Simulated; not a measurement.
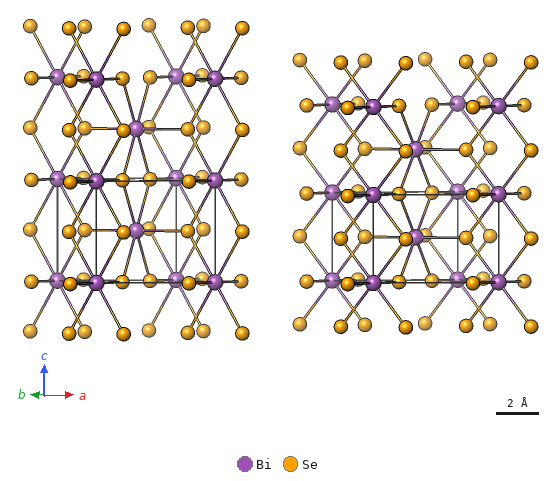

Two geometries of crystalline BiSe₂ (built on the MgH2-136 type type), drawn at one scale. One is the start of a relaxation, the other its converged end. The picture is a ball-and-stick view of the cell of the calculation, repeated 1 × 1 × 2 with one cell outlined, seen from a free direction.

Theory: DFT, PBEsol, plane waves, PAW. (plane-wave cutoff 420 eV; k-point mesh 4 × 4 × 6; occupations fermi dirac; smearing width 0.03 eV; no spin polarisation; cell and atoms relaxed; force threshold 0.01 eV/Å; at most 120 steps)

### Which one is relaxed?

The left one is the relaxed one. The largest moves relative to the cell, 0.19 Å, are those of Se atoms. Bi stays in place. Cell: a = b 6.385 → 6.054 Å (−5.2 %), c 4.268 → 4.932 Å (+15.5 %). Volume +3.9 %. Some distances before and after: Se–Se 3.532 → 2.962 Å, Bi–Se 2.770 → 2.876 Å, Bi–Se 2.749 → 2.800 Å. Among the angles between lasting bonds that change: Se–Bi–Se 100.8° → 118.0°, Bi–Se–Bi 100.8° → 118.0°, Se–Bi–Se 79.2° → 62.0°. The space group stays P4_2/mnm (No. 136). The energy falls by 0.268 eV per cell of the calculation in 12 accepted moves (14 points after the start). Largest force component: 0.019 eV/Å at the start, 0.0015 eV/Å at the end. Pressure: 4.33 GPa at the start and 0.01 GPa at the end. At 2 points the geometry stayed and the basis and grid were re-selected for the new cell (energy shift of 5.8 meV per cell of the calculation at most each time). Cost: 3.6 min on 2 threads of Intel(R) Xeon(R) Processor @ 2.50GHz (Skylake/Cascade Lake), on a shared host, peak memory 0.62 GiB.
